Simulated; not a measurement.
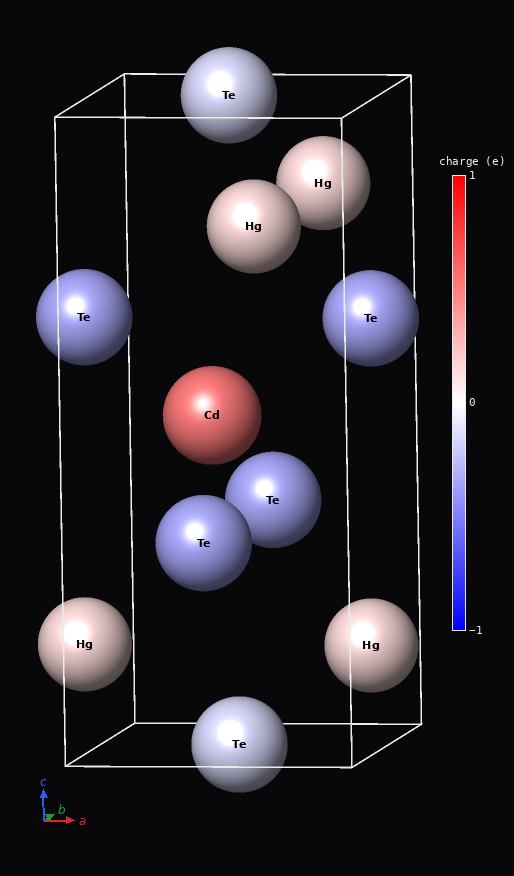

Structure drawing (spheres-only), viewed slightly off an axis. The lines enclose the simulation cell; boundary atoms appear with their images. The atoms of this CdHg₂Te₃ cell are coloured by their Bader charge.

Level of theory and settings: DFT PBE, scalar-relativistic, plane waves, PAW, a 420 eV plane-wave basis, 8×8×4 k-mesh, Gaussian smearing of 0.02 eV, no spin polarisation.

Which element is the most positive, and which the most negative?

Most positive: Cd; most negative: Te. Charges: about Cd +0.5 e; Hg +0.1 e; Te -0.3 to -0.1 e.

The model was built from a structure type filled with these elements by a generator (whether the compound takes this form wasn't checked). Earlier steps of the study may have refined or changed the cell and positions. A calculation with the program used it as input.

The PBE single point behind this (6 atoms in its input) took 4.7 min of wall time on one thread of Intel Xeon 6975P-C (Granite Rapids), with a peak memory of 2 GiB. The host was shared with other jobs. The program was a development build.
